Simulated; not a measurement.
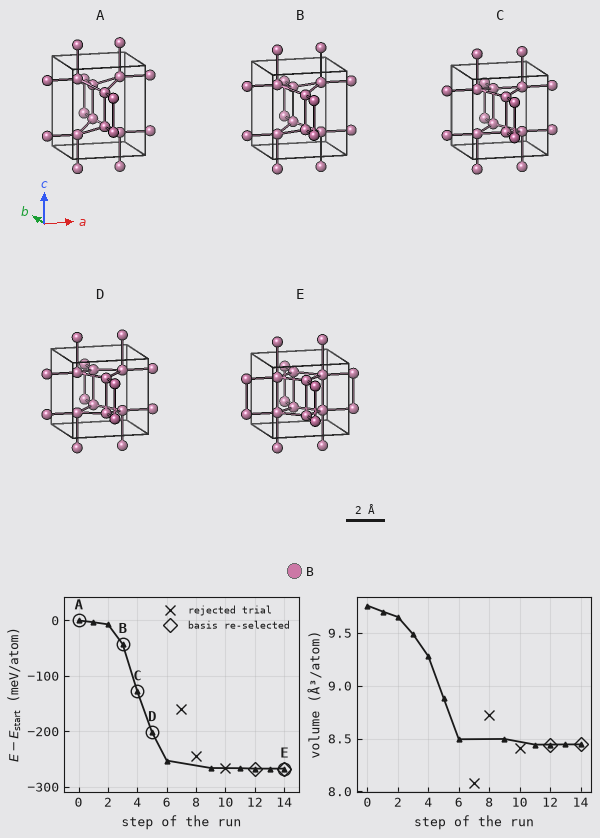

Frames of a relaxation of solid B (a generated structure, set up in P4_2/mmc), marked on the history of the run. The picture is a ball-and-stick view of the cell of the calculation, seen slightly off an axis.

Theory: DFT PBE, scalar-relativistic, plane waves, PAW.

Input file:
```yaml
crystal:
  lattice:
    - [4.009868348, 0.0, 0.0]
    - [0.0, 4.009868348, 0.0]
    - [0.0, 0.0, 4.855491745]
  atoms:
    - { symbol: B, position: [0.791218092, 0.5, 0.1898054778] }
    - { symbol: B, position: [0.5, 0.791218092, 0.6898054778] }
    - { symbol: B, position: [0.5, 0.208781908, 0.6898054778] }
    - { symbol: B, position: [0.791218092, 0.5, 0.8101945222] }
    - { symbol: B, position: [0.208781908, 0.5, 0.8101945222] }
    - { symbol: B, position: [0.208781908, 0.5, 0.1898054778] }
    - { symbol: B, position: [0.5, 0.791218092, 0.3101945222] }
    - { symbol: B, position: [0.5, 0.208781908, 0.3101945222] }
basis:
  ecutwfc: 420
kpoints:
  mp_grid: { grid: [10, 10, 8] }
hamiltonian:
  xc: pbe
scf:
  occupations: { method: gaussian, width: 0.1 }
output:
  forces: true
  stress: true
  eigenvalues: true
relax:
  adjacent_minimum: "off"
  f_tol: 0.01
  max_steps: 80
  cell: { stress_tol: 0.05 }
```

Run as
```bash
dft run input.yaml --threads 1 --pin off --max-ram 2048MiB --backend cpu --events-out ev --progress --plain --runs-dir out
```

Question: What happens along the run?

Answer: The largest moves relative to the cell, 0.23 Å, are those of 8 atoms (B1, B2, B3, B4 and others). B5 goes along −c. Cell: a = b 4.010 → 4.203 Å (+4.8 %), c 4.855 → 3.824 Å (−21.2 %). Volume −13.5 %. Some distances before and after: B1–B4 3.012 → 1.912 Å, B1–B4 (another image) 1.843 → 1.912 Å, B1–B6 1.674 → 1.710 Å, B1–B7 1.752 → 1.763 Å. New near contacts form: B1–B4 (3.01 → 1.91 Å), B2–B7 (3.01 → 1.91 Å), B3–B8 (3.01 → 1.91 Å), B5–B6 (3.01 → 1.91 Å). Among the angles between lasting bonds that change: B4–B1–B7 109.5° → 90.0°, B7–B1–B8 83.6° → 90.0°, B6–B1–B7 131.8° → 135.0°. The space group (tolerance 0.01 Å) goes from P4_2/mmc (No. 131) to P4/mmm (No. 123). After 9 accepted moves (14 points after the start) the energy has fallen by 267 meV per atom. Largest force component: 0.25 eV/Å at the start, 0.00019 eV/Å at the end. The pressure goes from −0.25 to 0.00 GPa. The line search rejected the trial steps at points 7, 8, 10 of the run, counted from 0. The SCF was repeated twice at an unchanged geometry on a basis and grid sized afresh for the cell, which shifted the energy by 0.8 meV per atom at most. Energy changes below include the shifts from bases selected anew. From step 0 to 3: B atoms move most (0.08 Å), volume −2.8 %, energy −42.6 meV per atom. From step 3 to 4: B atoms move most (0.07 Å), volume −2.2 %, energy −85.4 meV per atom. From step 4 to 5: B atoms move most (0.05 Å), volume −4.3 %, energy −73.5 meV per atom. From step 5 to 14: B atoms move most (0.07 Å), volume −4.9 %, energy −65.6 meV per atom.

```
step  E − E(0), meV/atom  largest force component, eV/Å  pressure, GPa  volume, Å³/atom                      note
   0                0.00                         0.2457          -0.25            9.759                          
   1               -3.15                         0.2465           0.09            9.703                          
   2               -6.97                         0.2824           0.27            9.652                          
   3              -42.59                         0.4668          -0.34            9.488                          
   4             -127.99                         0.6297          -3.25            9.279                          
   5             -201.47                         0.6382          -2.96            8.884                          
   6             -252.50                         0.9873           0.18            8.494                          
   7             -159.07                         2.1474          10.01            8.076                  rejected
   8             -243.58                         0.8319          -3.84            8.728                  rejected
   9             -265.93                         0.0155          -1.18            8.497                          
  10             -265.80                         0.0720           0.95            8.407                  rejected
  11             -266.25                         0.0014          -0.02            8.443                          
  12             -267.02                         0.0011           0.06            8.443  same geometry, new basis
  13             -267.02                         0.0003           0.00            8.445                          
  14             -267.03                         0.0002           0.00            8.445  same geometry, new basis
```

Time and hardware: the PBE cell relaxation behind this (8 atoms in its input) needed 2.2 min (wall time) on one thread of Intel Xeon at 2.6 GHz (Ice Lake), with a peak memory of 0.48 GiB. The host was shared, so the time is rough. The program was a development build.
